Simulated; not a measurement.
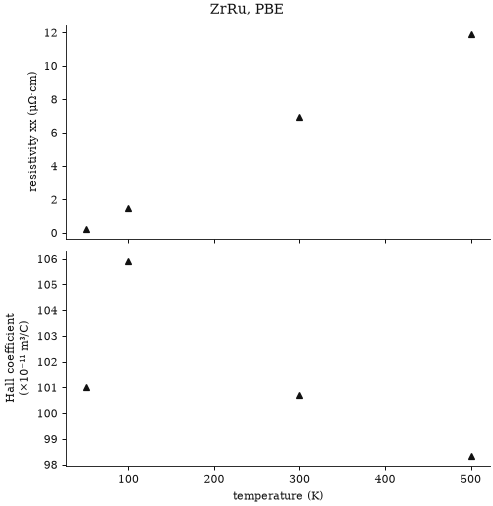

The plot gives the computed resistivity xx and Hall coefficient against temperature for ZrRu, space group Pm-3m (No. 221) (cell built by us, not taken from a database).

The given structure:
```cif
data_structure
_symmetry_space_group_name_H-M 'P 1'
_symmetry_Int_Tables_number 1
_cell_length_a 3.2704
_cell_length_b 3.2704
_cell_length_c 3.2704
_cell_angle_alpha 90.000
_cell_angle_beta 90.000
_cell_angle_gamma 90.000
_cell_volume 34.98
loop_
_atom_site_label
_atom_site_type_symbol
_atom_site_fract_x
_atom_site_fract_y
_atom_site_fract_z
_atom_site_occupancy
Zr1 Zr 0.00000 0.00000 0.00000 1
Ru1 Ru 0.50000 0.50000 0.50000 1
```

How it was computed, with an electronic-structure code: plane-wave density functional theory, PAW datasets, Methfessel-Paxton smearing 0.2 eV: resistivity and Hall coefficient from the Boltzmann equation with scattering by harmonic phonons alone, displaced supercell. Level: PBE, no spin polarisation.

PAW set soft_2; wave cutoff 420 eV; k mesh 10×10×10; supercell (2, 2, 2); fine mesh 20×20×20.

The resistivity zz equals the resistivity xx.

The point at temperature 200 K is left out of the plot. What does the calculation give there?

```csv
temperature (K),resistivity xx (μΩ·cm),Hall coefficient (×10⁻¹¹ m³/C)
200,4.3,102.18
```

Limits of the calculation: not converged in the fine mesh; small supercell, couplings not converged in it.

Time and hardware: the PBE phonon run behind this took 31 s of wall time on 8 threads of Arm Neoverse V2, with a peak memory of 2.3 GiB. Launch command: `dft run input.yaml --threads 8 --pin off --max-ram 15360MiB --backend cpu --events-out ev --progress --plain --runs-dir out`. The host was shared, and the program was a development build.
